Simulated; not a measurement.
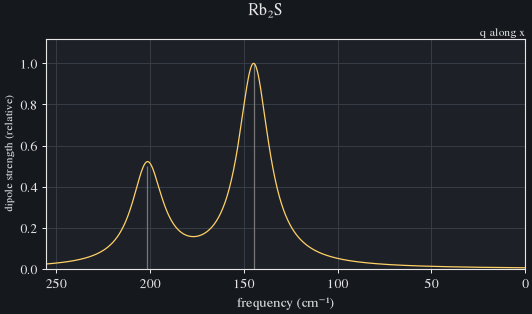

The figure shows the polar optical modes, transverse and longitudinal, approaching the zone centre along x for Rb₂S, space group Fm-3m (No. 225) (cell built by us, not taken from a database). Lines are broadened by Lorentzians of 20 cm⁻¹ full width; the spectrum is scaled to its strongest line.

Starting cell:
```yaml
crystal:
  lattice:
    - [0.00000, 3.84000, 3.84000]
    - [3.84000, 0.00000, 3.84000]
    - [3.84000, 3.84000, 0.00000]
  atoms:
    - { symbol: S, position: [0.00000, 0.00000, 0.00000] }
    - { symbol: Rb, position: [0.25000, 0.25000, 0.25000] }
    - { symbol: Rb, position: [0.75000, 0.75000, 0.75000] }
```

Method: optical phonons of an insulator on the approach to the zone centre along x, y and z with the field of polar modes, imaginary frequencies are negative, field response on a mesh refined by the program; plane waves with PAW datasets. Level: PBEsol, no spin polarisation.

- wave cutoff: 420 eV
- k mesh: 6×6×6
- occupations: fixed
- pressure: 0 GPa

Which of the stronger lines are transverse and which longitudinal?

Answer. The transverse (TO, twofold) lines lie at 144.7 and the longitudinal (LO) ones at 201.3 cm⁻¹, the same along x, y and z by the cubic symmetry.

Time and hardware: the PBEsol phonon run behind this took 38 s (wall time) on one thread (processor not recorded). The command was `dft run input.yaml --threads 1 --pin off --max-ram 1228MiB --backend cpu --events-out ev --progress --plain --runs-dir out`. The program was a development build.
